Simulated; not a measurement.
MoSe

```xyz
2
Lattice="3.1072 0.0000 0.0000 0.0000 3.1072 0.0000 0.0000 0.0000 3.1072" Properties=species:S:1:pos:R:3 pbc="T T T"
Mo    0.0000    0.0000    0.0000
Se    1.5536    1.5536    1.5536
```

Space group Pm-3m; started from the CsCl (B2) prototype, which need not be the ambient phase; computed without spin polarisation.

Theory: DFT PBEsol, scalar-relativistic, plane waves, PAW.

In a PAW calculation such maps are meaningful between the atoms, not at the nuclei.

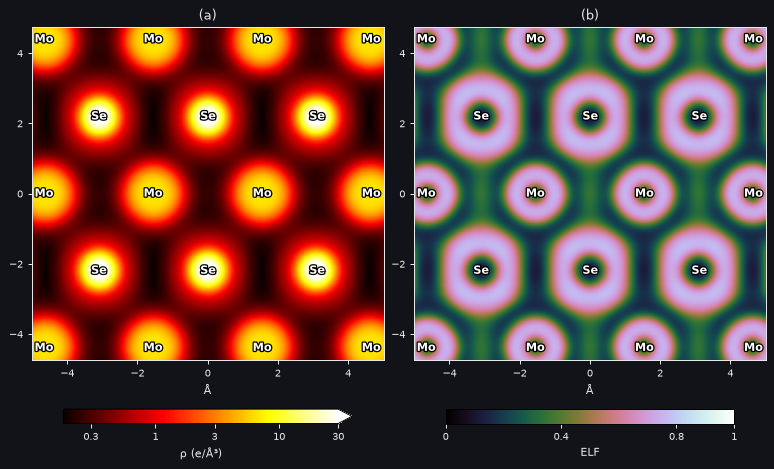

Figure 1. (a) valence charge density (pseudo); (b) electron localisation function on the (101̄) plane of the conventional cell.

> Interpret the plot.

The plane passes through Mo and Se nuclei. Mo–Se (2.69 Å): the density is about 0.38 e/Å³ at the midpoint; the ELF is about 0.35 at the midpoint. Between the atoms the lowest density in this plane is 0.18 e/Å³. The features right at Mo lie inside the PAW spheres, where the map follows smoothed inner orbitals and isn't to be read closely.

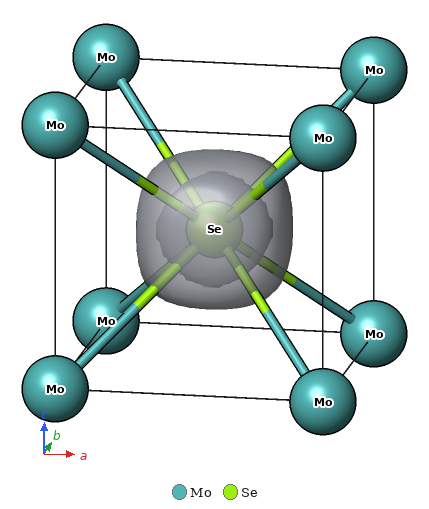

Figure 2. Isosurface of the electron localisation function at 0.7 (grey), seen slightly off an axis. Only the valence region is drawn (cores and ρ < 0.01 e/Å³ removed). Sticks mark near contacts.

> Where are the electrons localised?

The surface consists of one region wrapped around Se (its valence shell), counted in one cell of 2 atoms. Any copies at cell faces, edges or corners count once.

> Does the calculation make it a metal, or give it a gap?

It has no gap at the Fermi level in this calculation; for some compounds with open d or f shells that is a failure of the functional, or of the magnetic order tried, and not a property.

Run time: a run of the PBEsol cell relaxation behind this (2 atoms in its input) took 23 s on one thread of Intel Xeon Platinum 8259CL (Skylake/Cascade Lake), with a peak memory of 0.44 GiB. Command: `dft run input.yaml --threads 1 --pin off --max-ram 2560MiB --backend cpu --events-out ev --progress --plain --runs-dir out`. The host was shared, so the time is rough. The program was a development build.
